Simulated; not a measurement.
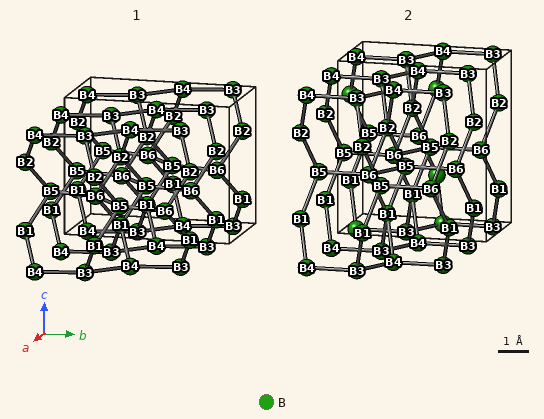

Two geometries of a crystal of B (a generated structure, set up in Cccm) (coarse preliminary run), drawn at one scale. One is the start of a relaxation, the other its converged end. A ball-and-stick model of the conventional cell (2 times the calculation's cell), repeated 3 × 1 × 1 with one cell outlined, seen slightly off an axis. Lengths and directions refer to the drawn axes.

The calculation used an electronic-structure code, DFT PBE, scalar-relativistic, plane waves, PAW. (plane-wave cutoff 420 eV; k-point mesh 6 × 6 × 4; occupations gaussian; smearing width 0.1 eV; no spin polarisation; cell and atoms relaxed; force threshold 0.04 eV/Å; at most 70 steps)

Which of the two is the end point?

Answer. Structure 2 is the relaxed one. Over 12 accepted moves (14 points after the start) the energy falls by 614 meV per atom. Largest force component: 1.6 eV/Å at the start, 0.0086 eV/Å at the end. Pressure: 26.26 GPa at the start and −0.03 GPa at the end. The SCF was repeated twice at an unchanged geometry on a basis and grid sized afresh for the cell, which shifted the energy by 14.9 meV per atom at most. The largest moves relative to the cell, 0.21 Å, are those of B3, B4, B5 and B6. B3 goes along [2 1 0]. The drawn cell changes as follows: a 3.319 → 3.146 Å (−5.2 %), b 5.707 → 5.142 Å (−9.9 %), c 4.669 → 5.889 Å (+26.1 %); the volume changes by +7.7 %. Some distances before and after: B1–B2 2.334 → 2.944 Å, B3–B4 2.343 → 1.773 Å, B1–B3 1.654 → 1.718 Å, B3–B4 (another image) 1.683 → 1.736 Å. Among the angles between lasting bonds that change: B1–B3–B2 89.8° → 117.9°, B3–B2–B4 90.2° → 62.1°, B4–B3–B4 144.6° → 117.5°. The space group stays Cccm (No. 66). Cost: 23 s on 1 thread of Intel(R) Xeon(R) Platinum 8259CL CPU @ 2.50GHz (Skylake/Cascade Lake) (shared host), peak memory 0.35 GiB.
